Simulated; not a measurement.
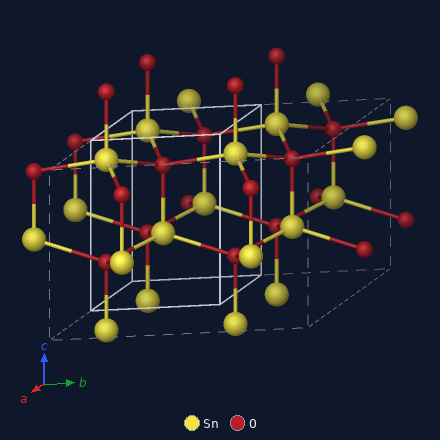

SnO (space group P6_3mc, No. 186). Coordinates: the end point of a relaxation with DFT, PAW plane waves, pbe; the starting structure was generated, so it need not be a known form of this composition.

Bonds are taken as O–Sn below 2.8 Å; no other contact counts. Atoms with one bond or none are removed and atoms with two bonds are replaced by edges, until no such atom is left.

Question: What kind of net remains, and which atoms are its nodes?

Answer: A uninodal 4-connected, three-periodic net: Sn and O are 4-connected nodes.

Question: Name the underlying net.

Answer: It is the lon net, known from lonsdaleite, wurtzite and tridymite.

Question: Is the net interpenetrated?

Answer: It is a single net, without interpenetration.

Question: Give the first four terms of the coordination sequence (nodes one, two, three … edges away).

Answer: Sn and O: 4, 12, 25, 44.

Question: How many nodes does the smallest cycle have?

Answer: Six.

Cost: the run behind this (4 atoms in its input) needed 2.4 min of wall time on 2 threads of Arm Neoverse V1, with a peak memory of 0.42 GiB. The host was shared, so the time is rough. The program was a development build.
